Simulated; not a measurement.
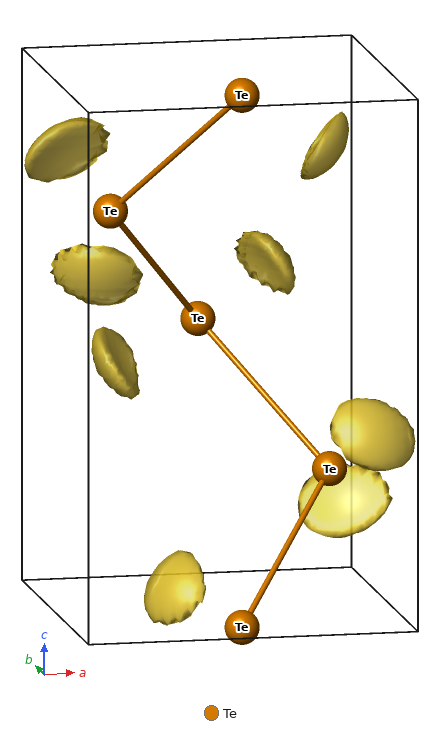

Figure 1: Te. Isosurface of the electron localisation function at 0.8 (yellow), seen slightly off an axis. Only the valence region is drawn (cores and ρ < 0.01 e/Å³ removed). Sticks mark near contacts.

Space group P4₁22; a structure generated by program, which may or may not match a known phase.

All numbers below come from DFT r2SCAN, scalar-relativistic, plane waves, PAW.

Describe the localisation domains.

The ELF exceeds this value in eight lobes on Te, pointing away from the bonds (lone pairs), counted in one cell of 4 atoms. Regions shared between cells count once. Along the contacts the grid gives the following. Te–Te (2.81 Å): the ELF peaks at about 0.65 between the atoms.

The r2SCAN single point behind this (4 atoms in its input) needed 6 min of wall time on one thread of Arm Neoverse V1, with a peak memory of 1.2 GiB. The host was shared, so the time is rough. The program was a development build.
